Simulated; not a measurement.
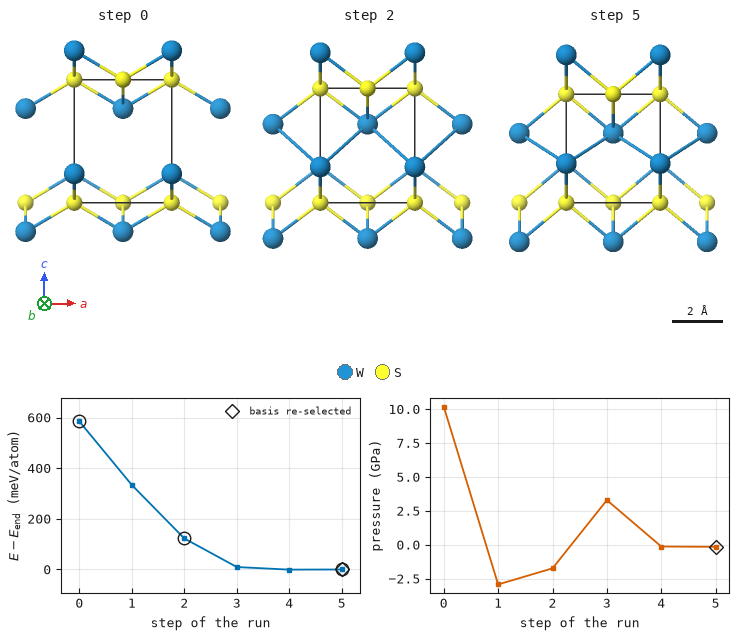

Frames of a relaxation of solid WS (built on the litharge_129 type) (coarse preliminary run), marked on the history of the run. The picture is a ball-and-stick view of the cell of the calculation, seen along the b axis.

Case: litharge type (P4/nmm, No. 129).

All numbers below come from an electronic-structure code, DFT PBE, scalar-relativistic, plane waves, PAW. Settings: plane-wave cutoff 420 eV; k-point mesh 4 × 4 × 4; occupations gaussian; smearing width 0.1 eV; no spin polarisation; cell and atoms relaxed; force threshold 0.04 eV/Å; at most 70 steps.

What happens along the run?

The energy falls by 585 meV per atom in 4 accepted moves (5 points after the start). The largest force component goes from 4 to 0.018 eV/Å. Pressure: 10.19 GPa at the start and −0.15 GPa at the end. At 1 point the geometry stayed and the basis and grid were re-selected for the new cell (energy shift of 0.5 meV per atom at most each time). The largest moves relative to the cell, 0.55 Å, are those of W atoms. S stays in place. Cell: a = b 3.939 → 3.797 Å (−3.6 %), c 4.977 → 4.394 Å (−11.7 %). Volume −18.0 %. Among the contacts that change: W–W 3.835 → 2.952 Å, S–W 2.291 → 2.472 Å. New near contacts form: W–W (3.84 → 2.95 Å). Bond angles that change, for instance: S–W–S 118.6° → 100.3°, W–S–W 118.6° → 100.3°, W–S–W 105.1° → 114.2°. The space group stays P4/nmm (No. 129). Cost: 7.3 s on 1 thread of Intel(R) Xeon(R) Platinum 8488C (Sapphire Rapids), with other jobs on the host, peak memory 0.41 GiB. Energy changes below include the shifts from bases selected anew. From step 0 to 2: W atoms move most (0.36 Å), volume −12.4 %, energy −462 meV per atom. From step 2 to 5: W atoms move most (0.21 Å), volume −6.3 %, energy −123 meV per atom.

```tsv
step	E − E(0), meV/atom	largest force component, eV/Å	pressure, GPa	volume, Å³/atom	note
0	0.00	3.9596	10.19	19.305	
1	-251.08	1.8169	-2.92	18.661	
2	-462.05	1.8740	-1.73	16.911	
3	-574.88	0.5209	3.30	15.692	
4	-585.08	0.0180	-0.13	15.837	
5	-584.57	0.0184	-0.15	15.837	same geometry, new basis
```

Limits of the set-up: the k-point mesh may be coarse for a cell with partly filled bands.
